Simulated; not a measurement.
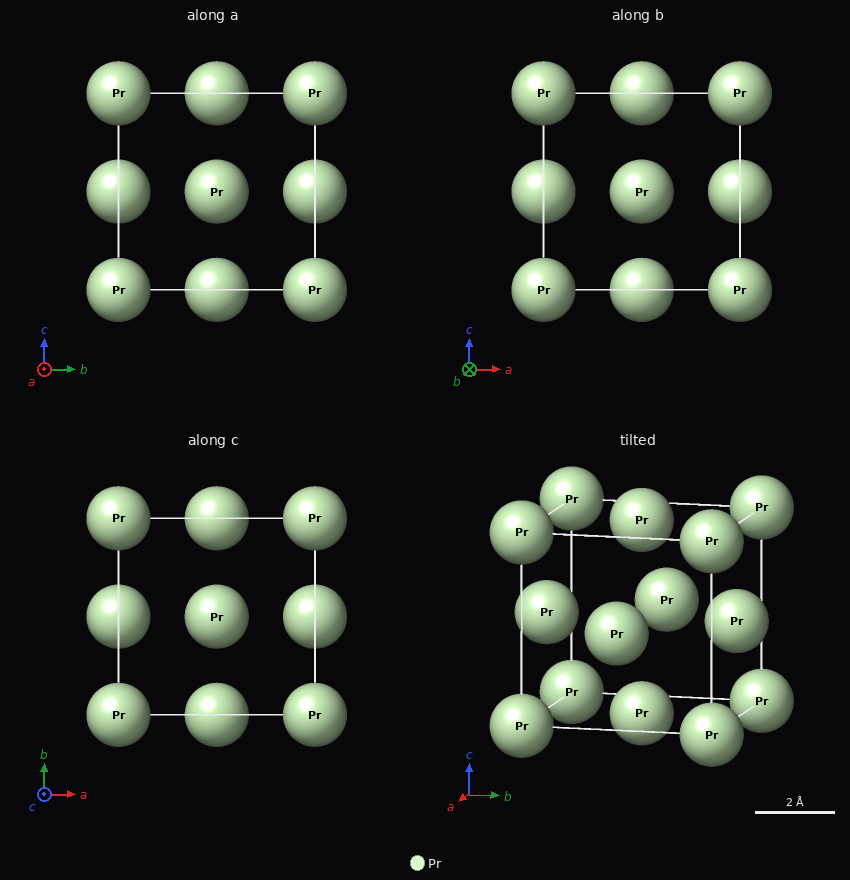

Shown here is a spheres-only view of the crystal, taken along the a axis, along the b axis, along the c axis and slightly off an axis. Atoms at the boundary of the conventional unit cell (the box) are drawn once for each face, edge or corner they touch.

Lattice parameters: a = 4.983 Å, b = 4.983 Å, c = 4.983 Å, α = 90.00°, β = 90.00°, γ = 90.00°.

Reconstruct the structure as a table of Wyckoff sites.

Space group Fm-3m (No. 225).
```json
{"atom": "Pr", "site": "4a", "x": "0.0000", "y": "0.0000", "z": "0.0000"}
```

Starting structure: a structure type filled with this element by a generator (whether the element takes this form wasn't checked). The cell was then strained or its atoms displaced on purpose. It went into a calculation with the program.

The run behind this took 2 min of wall time on one thread (processor not recorded). The command was `dft run input.yaml --threads 1 --pin off --max-ram 3072MiB --backend cpu --events-out ev --progress --plain --runs-dir out`. The program was a development build.
